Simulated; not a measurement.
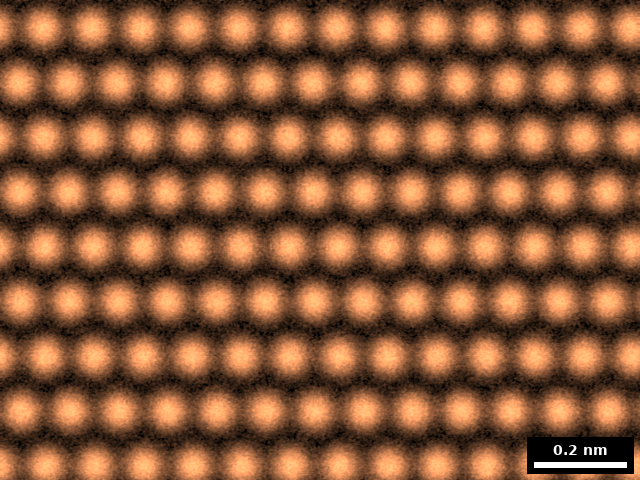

HAADF-like image of a crystal. Simulated incoherent Z contrast: every atom adds Z^1.8 spread by a probe of 0.64 Å full width; channelling and multiple scattering are left out. The probe carries 15 % of its weight in a tail 2.5 times as wide. The display is stretched by a gamma of 0.65; percentages refer to the linear signal. Shot noise and a slight drift were added.

Measure the repeat of the pattern.

The pattern repeats on a centred rectangular net of 1.1 × 2.4 Å.

What is the plane group of the image?

c2mm: perpendicular mirror lines on a centred net, with further twofold points between them.

How many columns does the smallest repeating cell hold, and how many levels of brightness?

1 column in the primitive cell of 1.3 Å², all of one brightness.

The crystal is Co (Fd-3m, No. 227) seen along [210]. Structure: the end point of a relaxation with the program, DFT, LDA (PW92), plane waves (420 eV) with PAW, scalar-relativistic; the starting structure was generated, so it need not be a known form of this composition.

Cost: the run behind this (2 atoms in its input) needed 46 s of wall time on 2 threads of Arm Neoverse V1. The host was shared, so the time is rough. The program was a development build.
